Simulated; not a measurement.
# Wannier-function calculation, with input and output: Zn₂TeS

System: Zn₂TeS (P-4m2, 4 atoms in the cell).
Method: DFT, PBE, plane waves, PAW.

The structure was built on a prototype by a generator; it need not be a known phase. The geometry comes from this level: r2SCAN.

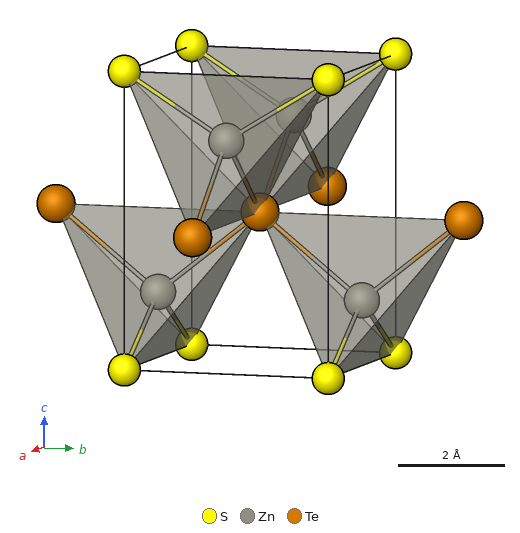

*The structure as given in the input (polyhedral view of the cell of the calculation, seen slightly off an axis; polyhedra are completed across the faces of the cell).*

## Input
```yaml
crystal:
  lattice:
    - [4.0824694091, 0.0, 0.0]
    - [0.0, 4.0824694091, 0.0]
    - [0.0, 0.0, 5.7243019582]
  atoms:
    - { symbol: S, position: [0.0, 0.0, 0.0] }
    - { symbol: Zn, position: [0.0, 0.5, 0.7813421481] }
    - { symbol: Te, position: [0.5, 0.5, 0.5] }
    - { symbol: Zn, position: [0.5, 0.0, 0.2186578519] }
kpoints:
  mp_grid: { grid: [6, 6, 4] }
  band_path:
    path:
      - [[0.0, 0.0, 0.0], [0.0, 0.5, 0.0], [0.5, 0.5, -4.729834748346e-34], [0.0, 0.0, 0.0], [-1.04927882542e-50, 0.0, 0.5], [-1.04927882542e-50, 0.5, 0.5], [0.5, 0.5, 0.5], [-1.04927882542e-50, 0.0, 0.5]]
      - [[0.0, 0.5, 0.0], [-1.04927882542e-50, 0.5, 0.5]]
      - [[0.5, 0.5, -4.729834748346e-34], [0.5, 0.5, 0.5]]
    npoints: 10
hamiltonian:
  xc: pbe
scf:
  occupations: { method: fixed }
  n_extra_bands: 6
output:
  forces: false
  stress: false
  eigenvalues: true
  wannier:
    kmesh: [4, 4, 4]
    projections: [{ species: Si, l: p }]
    minimise: true
    write_hr: true
    conv_tol: 1.0e-08
    max_iter: 1000
```

Machine: 4 threads of Arm Neoverse V1, 24 GiB of memory available, shared host.

Launched with:
```bash
dft run input.yaml --threads 4 --pin off --max-ram 3686MiB --backend cpu --events-out ev --progress --plain --runs-dir out
```

## What the program printed
```
Error: inconsistent input (output.wannier.projections[].species, crystal.atoms): output.wannier: Si is not a species of this cell
```

## Outcome

- outcome: refused by the program
- space group (tolerance 0.01 Å): P-4m2 (115)

## What went wrong

Some settings of this run were drawn to be unusual or wrong. The program refused the input: “inconsistent input (output.wannier.projections[].species, crystal.atoms): output.wannier: Si is not a species of this cell”

Cost: the run behind this (4 atoms in its input) lasted 0.06 s of wall time on 4 threads of Arm Neoverse V1. The machine was shared, and the program was a development build.
